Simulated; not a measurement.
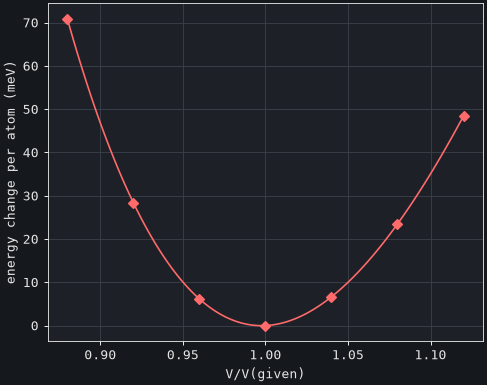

The plot gives the computed energy change per atom against V/V(given) for Ge, space group Pm-3m (No. 221).

Cell as given: a = 2.737 Å, b = 2.737 Å, c = 2.737 Å, α = 90.00°, β = 90.00°, γ = 90.00°; 1 atom.

Method: plane-wave DFT, scalar-relativistic PAW made under PBE with cores redone for the functional, no dispersion; the given relaxed cell is scaled uniformly, energy at zero smearing counts from the unscaled cell, pressure at the given Fermi-Dirac smearing is positive in compression. Level: RPBE, no spin polarisation.

```
       setting     value
   wave cutoff    420 eV
smearing width    0.1 eV
        k mesh  13×13×13
```

V(given) is 20.49 Å³/atom.

Question: How stiff is the solid, and where is its volume at rest?

Answer: A third-order Birch–Murnaghan fit gives V0 = 20.45 Å³/atom, B0 = 62.9 GPa and B′ = 4.7.

Run times: 7 timed runs behind this (RPBE equation of state) took 0.7 to 0.98 s of wall time each (median 0.73 s), on 2 threads of Arm Neoverse V1. The hosts were shared, so the times are rough. The program was a development build.
